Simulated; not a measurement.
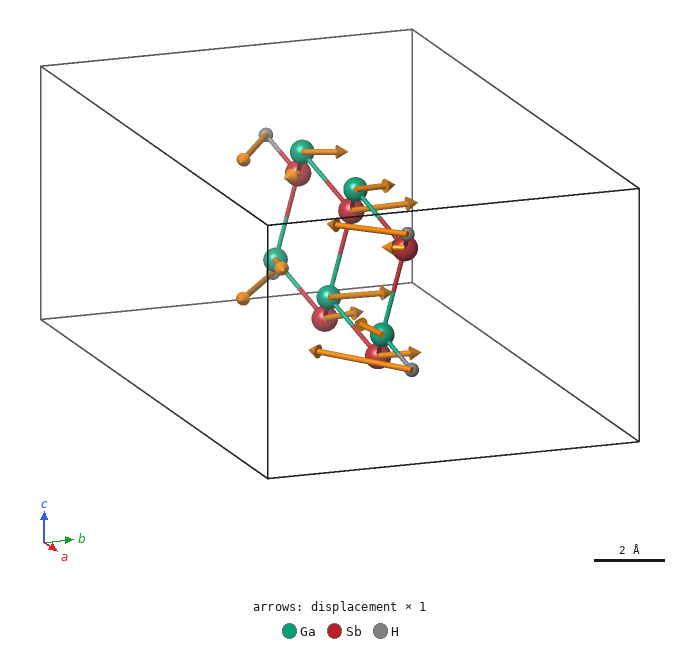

This is a relaxation of a wire of composition Ga5Sb5H4. The starting structure is drawn; orange arrows show the displacements (the part carried along by the change of the cell is left out), at their true length.

The picture is a ball-and-stick view of the cell of the calculation, with the vacuum cut short, seen slightly off an axis.

Case: armchair ribbon, 5 formula units a period, edges capped with H.

Computed with DFT PBE, scalar-relativistic, plane waves, PAW. Set-up: plane-wave cutoff 420 eV; k-point mesh 1 × 1 × 5; occupations gaussian; smearing width 0.05 eV; no spin polarisation; cell relaxed at fixed a, b, alpha, beta, gamma; force threshold 0.02 eV/Å; at most 45 steps.

**Which element moves most?**

Hydrogen: up to 3.57 Å, against 2.07 Å for antimony.

**What did the optimiser do to the structure, and how much energy did it gain?**

The largest moves relative to the structure's centre, 3.57 Å, are those of H atoms. By element the largest moves are H 3.57 Å, Sb 2.07 Å, Ga 1.99 Å. Along the periodic axis the drawn cell goes c 7.579 → 7.271 Å (−4.1 %). Near-neighbour distances that change, for instance: Ga–Sb 2.621 → 2.672 Å, H–Sb 1.710 → 1.729 Å, Ga–Sb 2.621 → 2.638 Å, Ga–H 1.570 → 1.575 Å. Among the angles between lasting bonds that change: Ga–Sb–Ga 113.2° → 89.5°, Ga–Sb–H 113.2° → 91.1°, Ga–Sb–Ga 113.2° → 93.4°. Over 25 accepted moves (28 points after the start) the energy falls by 1.122 eV per cell of the calculation. Largest force component: 0.38 eV/Å at the start, 0.0077 eV/Å at the end. The line search rejected the trial steps at points 24, 25 of the run, counted from 0. At 1 point the geometry stayed and the basis and grid were re-selected for the new cell (energy shift of 4.1 meV per cell of the calculation at most each time).

Time and hardware: the PBE cell relaxation behind this (14 atoms in its input) took 6.6 min of wall time on 4 threads of Arm Neoverse V2, with a peak memory of 2.2 GiB. Command: `dft run input.yaml --threads 4 --pin off --max-ram 11264MiB --backend cpu --events-out ev --progress --plain --runs-dir out`. The host was shared, so the time is rough. The program was a development build.
